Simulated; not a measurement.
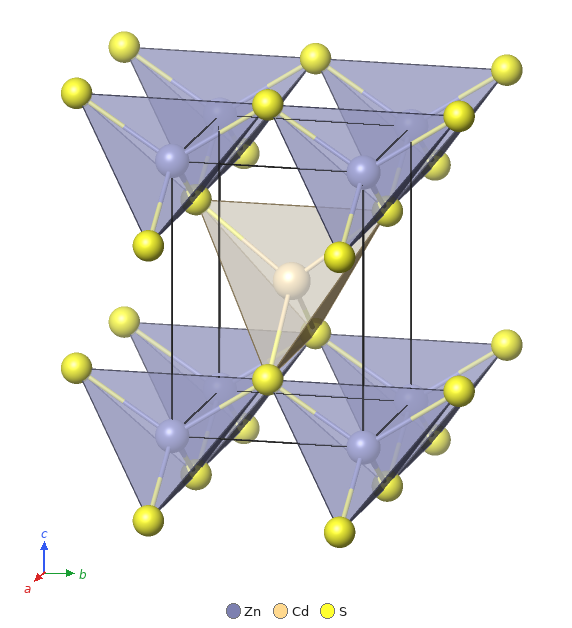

Polyhedral representation of a periodic structure, projected slightly off an axis. One conventional unit cell is outlined, and atoms on its boundary appear in each equivalent place. A few atoms beyond the faces are included.

ZnCdS2, space group P-4m2 (No. 115), a = 3.996 Å, b = 3.996 Å, c = 5.744 Å, α = 90.00°, β = 90.00°, γ = 90.00°. The model was built from a structure type filled with these elements by a generator (whether the compound takes this form wasn't checked). Earlier steps of the study may have refined or changed the cell and positions. It went into a calculation with the program.

This one geometry was computed with an electronic-structure code (DFT, plane waves, PAW) at three levels of theory: HSE06, LDA and PBE.

**Which level gives the highest pressure at this volume, and what does that say about its equilibrium volume?**

Highest: PBE (0.0 GPa), which points to the largest equilibrium volume. Lowest, with the smallest volume: LDA (-5.4 GPa). Levels within 0.5 GPa of each other can't be told apart.

**How does the band gap change with the level of theory?**

LDA: a gap of 1.10 eV, direct; PBE: a gap of 1.37 eV, direct; HSE06: a gap of 2.46 eV, direct.

**Collect the results in a table.**

| level | cutoff (eV) | k-mesh of the run's cell | gap (eV) | pressure (GPa) |
| --- | --- | --- | --- | --- |
| HSE06 | 420 | 6×6×4 | 2.46 | -1.0 |
| LDA | 420 | 8×8×6 | 1.10 | -5.4 |
| PBE | 420 | 8×8×6 | 1.37 | 0.0 |

Gaps are taken on the k-mesh, the band path or extra points of each run.

Wall time of the runs with 4 atoms in the input: LDA single point, 63 s; PBE single point, 64 s; HSE06 single point, 14 min. They ran on one thread of Intel Xeon Platinum 8488C (Sapphire Rapids). Launch command: `dft run input.yaml --threads 1 --pin off --max-ram 2560MiB --backend cpu --events-out ev --progress --plain --runs-dir out`. The times give a sense of scale, and aren't a controlled comparison. The hosts were shared, so the times are rough. The program was a development build.
